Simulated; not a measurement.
# A series of single points on Co

System: Co (Fd-3m, 2 atoms in the cell).
Method: DFT, LDA (PW92), plane waves (420 eV) with PAW, scalar-relativistic, spin-polarised.

The 5 runs differ only in the geometry, by an even scaling of the cell at fixed fractional positions.

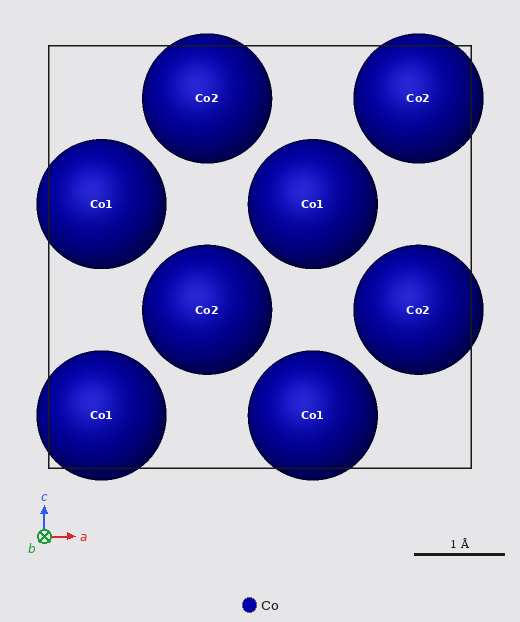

Figure 1. The structure of run 3 (spheres-only view of the cell 4 times as large as that of the calculation, set on its symmetry axes, along the b axis; atoms are numbered from 1 in the order of the input).

### Input of run 3
```yaml
crystal:
  lattice:
    - [0.0, 2.3626096904, 2.3626096904]
    - [2.3626096904, 0.0, 2.3626096904]
    - [2.3626096904, 2.3626096904, 0.0]
  atoms:
    - { symbol: Co, position: [0.125, 0.125, 0.125], spin: 1.7 }
    - { symbol: Co, position: [0.875, 0.875, 0.875], spin: -1.7 }
hamiltonian:
  xc: lda
  pseudopotentials:
    kind: paw
    paw:
      Co: "pseudopotentials/Co.paw"
basis:
  ecutwfc: 420
  fft_grid_basis: typed
kpoints:
  mp_grid: { grid: [13, 13, 13], shift: [0, 0, 0] }
magnetization:
  spin_polarized: true
scf:
  occupations: { method: fermi_dirac, width: 0.05 }
  lower_state_search: "off"
output:
  stress: true
  write_density: true
  write_potential: true
  elf: true
  volumetric_format: npy
```

Lattice vectors (Å) and fractional positions of run 3:
```
   0.000000    2.362610    2.362610
   2.362610    0.000000    2.362610
   2.362610    2.362610    0.000000
Co  0.125000  0.125000  0.125000
Co  0.875000  0.875000  0.875000
```

Run 4 differs from it as follows:
```diff
-    - [0.0, 2.3626096904, 2.3626096904]
-    - [2.3626096904, 0.0, 2.3626096904]
-    - [2.3626096904, 2.3626096904, 0.0]
+    - [0.0, 2.4264947146, 2.4264947146]
+    - [2.4264947146, 0.0, 2.4264947146]
+    - [2.4264947146, 2.4264947146, 0.0]
```

### Results, with one run withheld

| run | volume per atom (Å³) | free energy per atom, from the lowest run given (meV) | pressure (GPa) |
| --- | --- | --- | --- |
| 1 | 12.089 | 118.21 | 28.63 |
| 2 | 12.638 | 41.03 | 16.84 |
| 3 | 13.188 | 0.00 | 7.44 |
| 4 | 14.287 | ? | ? |
| 5 | 14.836 | 28.03 | −10.84 |

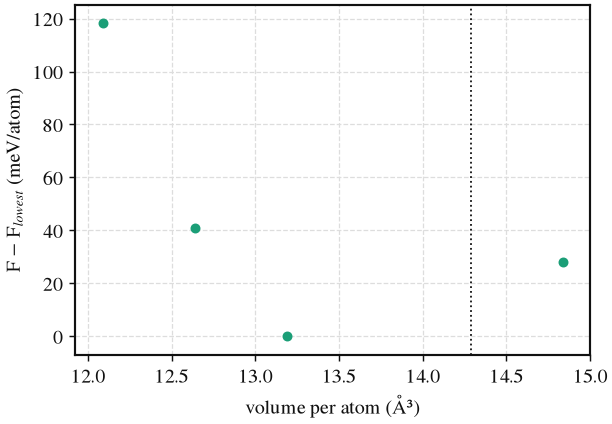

Figure 2. Free energy per atom of the runs given; the dotted line marks run 4.

Fit the runs given and predict run 4.

A quadratic polynomial in V^(−2/3) (the Birch–Murnaghan form), fitted to the 4 runs given, misses them by at most 0.30 meV per atom. With x = V^(−2/3) − 0.17973 Å⁻², it reads F = 3.0167 + 5881.6 x + 5.4278e+05 x² (meV per atom). At run 4 it gives −2.06 meV per atom, and the run itself gives −1.25. The slope of the fit gives a pressure −dF/dV of −6.16 GPa there, and the run prints −6.06 GPa. The two needn't agree exactly: the fit is approximate, and the printed stress carries an error of its own. The fit has its minimum at 13.741 Å³ per atom, where V d²F/dV² gives 171 GPa: the bulk modulus at this level, since symmetry fixes the shape and the positions.

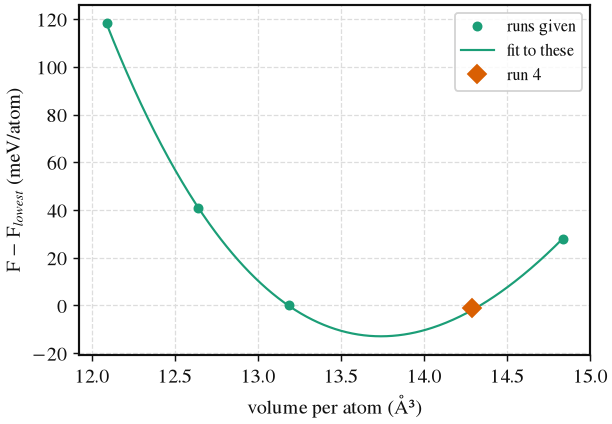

Figure 3. The fit and the withheld run.

### Output, shortened to warnings, some set-up lines, iterations and results (run 4)
```
Warning: [file] the record states the generating functional pbe (its physics header spells it `PBE`), which answers neither for hamiltonian.xc's functional nor for the lda family's — results may be inconsistent (PPs are generated against a specific XC)
WARN: the starting moments were not kept: the SCF closed with an absolute magnetisation of 1.7e-5 μB, where they sum to 3.4 μB in size (2 sites). That is at most 0.1 of that sum. Measured as dr2_m measures the in/out step, that magnetisation stands 3.9e-10 eV from none, at or under the dr2_threshold of 1.0e-7 eV: it is no larger than a step whose dr2_m would equal this threshold. The system may …
Basis set: ecut = 420 eV, 537 PW (Γ)
Symmetry: 24 space group operations
k-points: 84 of 2197 (time reversal used)
Initial density: superposition of atomic densities (chi_scale 0.1, normalization cell)
[...]
SCF iter   1: F=—  HF=-10122.459934 eV  |F-HF|=—  |Δ(HF+E_count)|=         —  Δρ=9.51e-2 (↑9.51e-2 ↓9.51e-2)  dr2=7.45e-1  dr2_m=2.23e0  M=0.000 μB ∫|m|=1.631 μB  β_m=0.30  …
SCF iter   2: F=—  HF=-10122.519325 eV  |F-HF|=—  |Δ(HF+E_count)|=   5.94e-2  Δρ=8.01e-2 (↑8.01e-2 ↓8.01e-2)  dr2=3.88e-1  dr2_m=1.60e0  M=0.000 μB ∫|m|=1.435 μB  β_m=0.30  …
SCF iter   3: F=—  HF=-10122.505194 eV  |F-HF|=—  |Δ(HF+E_count)|=   1.41e-2  Δρ=6.67e-2 (↑6.67e-2 ↓6.67e-2)  dr2=1.01e-1  dr2_m=1.15e0  M=-0.000 μB ∫|m|=1.270 μB  β_m=0.30  …
SCF iter   4: F=—  HF=-10122.533485 eV  |F-HF|=—  |Δ(HF+E_count)|=   2.83e-2  Δρ=5.63e-2 (↑5.63e-2 ↓5.63e-2)  dr2=6.44e-3  dr2_m=8.27e-1  M=0.000 μB ∫|m|=1.125 μB  β_m=0.30  …
SCF iter   5: F=—  HF=-10122.588284 eV  |F-HF|=—  |Δ(HF+E_count)|=   5.48e-2  Δρ=4.89e-2 (↑4.88e-2 ↓4.89e-2)  dr2=2.80e-3  dr2_m=6.23e-1  M=-0.000 μB ∫|m|=0.987 μB  β_m=0.30  …
[... 16 lines ...]
SCF iter  22: F=-10122.745847 eV  HF=-10122.745847 eV  |F-HF|=3.33e-10  |Δ(HF+E_count)|=   2.17e-9  Δρ=3.25e-6 (↑3.15e-6 ↓3.25e-6)  dr2=5.98e-10  dr2_m=2.51e-9  M=-0.001 μB …
SCF iter  23: F=-10122.745847 eV  HF=-10122.745847 eV  |F-HF|=2.87e-9  |Δ(HF+E_count)|=   2.78e-9  Δρ=2.41e-6 (↑2.19e-6 ↓2.41e-6)  dr2=3.11e-9  dr2_m=4.39e-10  M=-0.000 μB …
SCF iter  24: F=-10122.745847 eV  HF=-10122.745847 eV  |F-HF|=5.48e-10  |Δ(HF+E_count)|=  5.80e-10  Δρ=1.18e-6 (↑9.14e-7 ↓1.18e-6)  dr2=5.86e-10  dr2_m=1.13e-10  M=-0.000 μB …
SCF iter  25: F=-10122.745847 eV  HF=-10122.745847 eV  |F-HF|=2.00e-11  |Δ(HF+E_count)|=  1.80e-10  Δρ=2.06e-7 (↑2.06e-7 ↓1.54e-7)  dr2=2.19e-11  dr2_m=1.99e-12  M=-0.000 μB …
SCF 1 converged in 25 iterations: F = -10122.745847 eV  dr2 = 2.19e-11
No search for a lower state was made along the close's negative reading: the deck asks for none (scf.lower_state_search: off) (following: asked_to_warn; scf.lower_state_search in the input reference).
SCF converged after 25 iterations
Magnetization: -0.0000 μB (17.0000 up, 17.0000 down)
Absolute magnetization: 0.0000 μB (∫|ρ↑−ρ↓|, with the PAW one-centre terms)
Spin contamination: 0.0000 ħ² per cell (⟨S²⟩ above its minimum at these occupations)
Per-site moments (μB) at R_I (Å): [(-7.981462358374003e-6, 0.8668300018093117), (-8.49152587439865e-6, 0.8668300018093117)]
Free energy (F): -10122.745847 eV
Harris-Foulkes:  -10122.745847 eV  (|F-HF|=2.00e-11)
Internal energy: -10122.709986 eV  (E = F + TS)
E sigma→0 (E₀):  -10122.727917 eV
Entropy (-TS):   -0.035861 eV (-17.930 meV/atom)
Fermi energy:    12.778084 eV
--- Per-component energies (eV) ---
  E_band       = -686.449813
  E_kinetic    = 914.543773
  E_local      = -7108.401067  (includes V_loc(G=0)·N_el)
  E_nonlocal   = 923.041668
  E_hartree    = 2991.203466
  E_xc         = -313.960358
  E_vxc        = -407.567084  (∫ρ·V_xc dr)
  E_paw        = -2910.729113  (= ΣΔE_a)
  E_vpaw       = -990.474129  (= ΣTr[D̂ρ^β])
  E_aug_tail   = 0.000076  (compensation charges beyond the density's cutoff)
  E_ewald      = -4619.244932
  E_core_change = 0.836501  (= ΣΔE_core)
  E_smearing   = -0.035861  (= −TS)
  E_closure    = -0.000000  (closes the sum)
  Σ components = -10122.745847   (vs F -10122.745847, Δ=0.00e0)
--- Stress (GPa, compression-positive) ---
       -6.058559      -0.000000       0.000000
        0.000000      -6.058559      -0.000000
        0.000000      -0.000000      -6.058559
  P = ⅓ Tr σ = -6.0586 GPa (-60.586 kbar)
```

Warnings of the run: the PAW datasets were made with another functional; starting moments were lost or changed.

Timing: 5 timed runs behind this (inputs of 2 atoms) took 12 to 21 s of wall time each (median 14 s), on 2 threads of Arm Neoverse V1. The hosts were shared, so the times are rough. The program was a development build.
